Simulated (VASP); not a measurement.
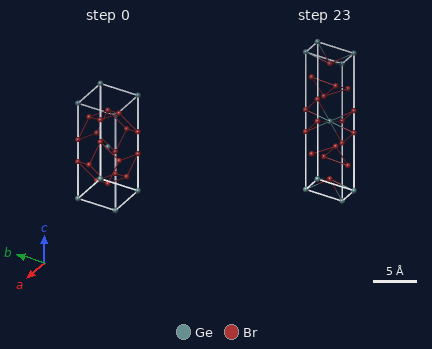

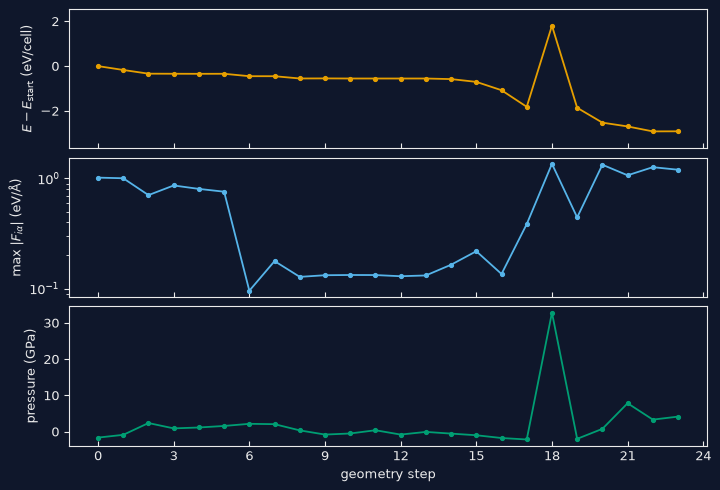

First and last geometry of a relaxation of crystalline GeBr$_{4}$ (a generated structure, set up in Immm), with the history of the run. The picture is a ball-and-stick view of the larger cell on standard axes (2 times the calculation's cell), seen from a free direction.

The run lets cell and atoms move.

The calculation used VASP, Kohn-Sham DFT of a periodic cell, PBE, VASP PAW PBE potentials, recommended.

Input file:
```
ALGO = Fast
EDIFF = 1E-4
EDIFFG = -0.08
ENCUT = 520
GGA = PE
IBRION = 2
ISIF = 3
ISMEAR = 0
LASPH = T
LCHARG = F
LREAL = F
LWAVE = F
NELM = 60
NSW = 24
PREC = Normal
SIGMA = 0.15
```

Run as
```bash
cat potpaw_PBE.64/Ge_d/POTCAR potpaw_PBE.64/Br/POTCAR > POTCAR
mpirun -np 1 vasp_std > vasp.out
```

> What do the curves and the structures tell?

The relaxation stopped without meeting its thresholds, so the last structure isn't shown to be converged. The largest moves relative to the cell, 0.67 Å, are those of Br atoms. Ge stays in place. Cell: a 5.151 → 2.705 Å (−47.5 %), b 5.178 → 5.028 Å (−2.9 %), c 13.277 → 19.144 Å (+44.2 %). Volume −26.5 %. Near-neighbour distances that change, for instance: Br–Br 5.151 → 2.705 Å, Br–Br 3.143 → 4.061 Å, Br–Ge 3.958 → 3.239 Å, Br–Br 3.652 → 3.077 Å. The space group stays Immm (No. 71). After 23 geometry steps the energy has fallen by 2.911 eV per cell of the calculation. The largest force component goes from 1 to 1.2 eV/Å. The pressure goes from −1.64 to 4.14 GPa. At step 18 the optimiser overshot: the energy rose above the start, and later steps came back. The volume changes by over a tenth within one run on a fixed set of plane waves, so the end point should be relaxed again from the new cell.

| step | E − E(0), meV/atom | largest force component, eV/Å | pressure, GPa | volume, Å³/atom |
| --- | --- | --- | --- | --- |
| 0 | 0.00 | 1.0179 | -1.64 | 35.412 |
| 1 | -34.57 | 1.0047 | -0.88 | 33.582 |
| 2 | -67.65 | 0.7058 | 2.37 | 29.521 |
| 3 | -68.33 | 0.8638 | 0.90 | 30.455 |
| 4 | -68.89 | 0.8041 | 1.14 | 30.018 |
| 5 | -68.52 | 0.7583 | 1.57 | 29.769 |
| 6 | -90.19 | 0.0955 | 2.16 | 30.190 |
| 7 | -90.30 | 0.1775 | 2.06 | 30.221 |
| 8 | -110.49 | 0.1277 | 0.35 | 32.984 |
| 9 | -109.88 | 0.1321 | -0.81 | 34.209 |
| 10 | -110.76 | 0.1327 | -0.51 | 33.633 |
| 11 | -110.82 | 0.1326 | 0.38 | 33.349 |
| 12 | -110.81 | 0.1294 | -0.81 | 33.563 |
| 13 | -110.83 | 0.1315 | -0.08 | 33.456 |
| 14 | -115.97 | 0.1645 | -0.54 | 33.436 |
| 15 | -140.85 | 0.2183 | -1.00 | 33.322 |
| 16 | -215.29 | 0.1356 | -1.76 | 32.846 |
| 17 | -363.59 | 0.3849 | -2.17 | 30.908 |
| 18 | 361.04 | 1.3579 | 32.84 | 23.152 |
| 19 | -372.23 | 0.4427 | -1.99 | 30.578 |
| 20 | -504.80 | 1.3327 | 0.77 | 27.428 |
| 21 | -538.78 | 1.0686 | 7.84 | 25.430 |
| 22 | -583.05 | 1.2669 | 3.32 | 26.317 |
| 23 | -582.18 | 1.2007 | 4.14 | 26.034 |

Time and hardware: the PBE cell relaxation behind this (5 atoms in its input) lasted 14 min of wall time on one MPI rank of Intel Xeon Platinum 8488C (Sapphire Rapids). The host was shared with other jobs.
